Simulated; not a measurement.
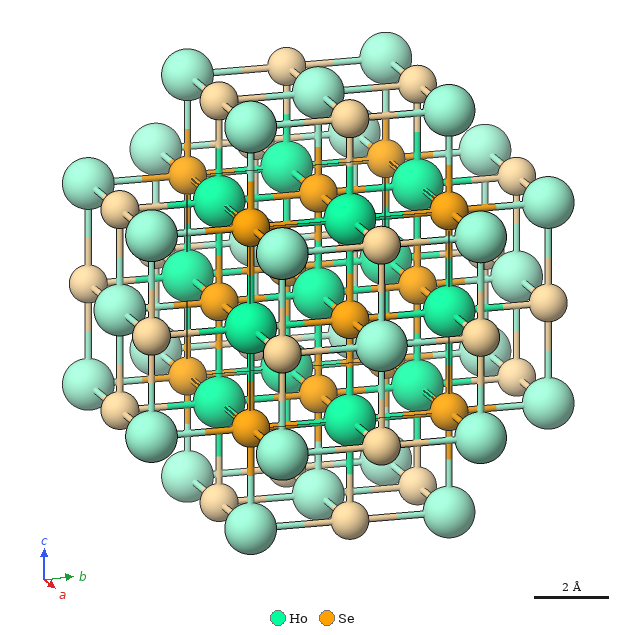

The crystal in a ball-and-stick representation, seen slightly off an axis. One conventional unit cell is framed, with atoms on its boundary repeated. Atoms outside the box are added where they are bonded to one inside, in fainter colours.

Cell dimensions are a = 5.680 Å, b = 5.680 Å, c = 5.680 Å, α = 90.00°, β = 90.00°, γ = 90.00°.

The composition is HoSe.

Question: What lattice type does the structure have?

Answer: Face-centred cubic.

Question: What is the name of this structure type?

Answer: Rock salt (NaCl type).

Question: Does the bonding give isolated units, chains, sheets or a framework?

Answer: The bonds build a three-dimensional framework.

The cell started as a structure type known for this compound. Earlier steps of the study, as a rule a relaxation of our own, may have changed the cell and positions, so they can lie some per cent off the listed ones. It was set up as input for a calculation with the program.

Timing: the PBEsol+U single point with spin-orbit coupling behind this (2 atoms in its input) was stopped at its time limit after 8 min of wall time on 4 threads of Arm Neoverse V1, with a peak memory of 1.6 GiB. The host was shared, so the time is rough. The program was a development build.
